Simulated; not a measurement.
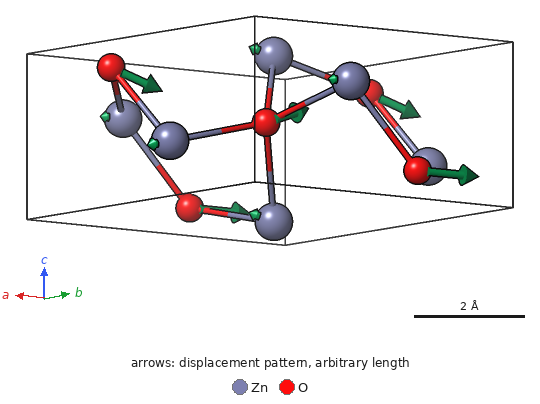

One vibrational mode of crystalline ZnO (a generated structure) at the zone centre. The green arrows give the relative displacements of the atoms. The picture is a ball-and-stick view of the cell of the calculation, seen from a free direction.

These are results of DFT PBE, scalar-relativistic, plane waves, PAW, not measurements.

Input
```yaml
crystal:
  lattice:
    - [5.1566401003, 0.0, 0.0]
    - [-2.5783200501, 4.465781325, 0.0]
    - [0.0, 0.0, 3.1082323682]
  atoms:
    - { symbol: Zn, position: [0.627877353, 0.0, 0.6666666667] }
    - { symbol: Zn, position: [0.0, 0.627877353, 0.3333333333] }
    - { symbol: Zn, position: [0.372122647, 0.372122647, 0.0] }
    - { symbol: O, position: [0.3695159277, 0.0, 0.1666666667] }
    - { symbol: O, position: [0.0, 0.3695159277, 0.8333333333] }
    - { symbol: O, position: [0.6304840723, 0.6304840723, 0.5] }
basis:
  ecutwfc: 420
kpoints:
  mp_grid: { grid: [6, 6, 10] }
hamiltonian:
  xc: pbe
scf:
  occupations: { method: fixed }
output:
  eigenvalues: true
phonons:
  method: dfpt
  dielectric: true
  rigid_motions: translations
  eigenvectors: true
  qmesh: [2, 2, 2]
  temperatures: { t_max: 1000, t_step: 100 }
  qpath:
    path:
      - [[0.0, 0.0, 0.0], [0.5, 0.0, 0.0], [0.33333333, 0.33333333, 0.0], [0.0, 0.0, 0.0], [0.0, 0.0, 0.5], [0.5, 0.0, 0.5], [0.33333333, 0.33333333, 0.5], [0.0, 0.0, 0.5]]
      - [[0.5, 0.0, 0.5], [0.5, 0.0, 0.0]]
      - [[0.33333333, 0.33333333, 0.5], [0.33333333, 0.33333333, 0.0]]
    npoints: 8
```

Command:
```bash
dft run input.yaml --threads 1 --pin off --max-ram 2560MiB --backend cpu --events-out ev --progress --plain --runs-dir out
```

Frequencies are those without the non-analytic (LO–TO) term.

Question: Describe the mode and give its frequency.

Answer: This is the E mode (doubly degenerate; one member of the set is drawn) at 369 cm⁻¹, optical level 7 of 10, counted from below, infrared- and Raman-active by symmetry. It stretches the shortest O–Zn bonds (1.98 Å); the kinetic energy is shared as O 81 %, Zn 19 %. Its infrared intensity is 48 (D/Å)²/amu for the set.

Run time: the PBE phonon run behind this took 41 min of wall time on one thread of Arm Neoverse V1, with a peak memory of 2 GiB. The host was shared, and the program was a development build.
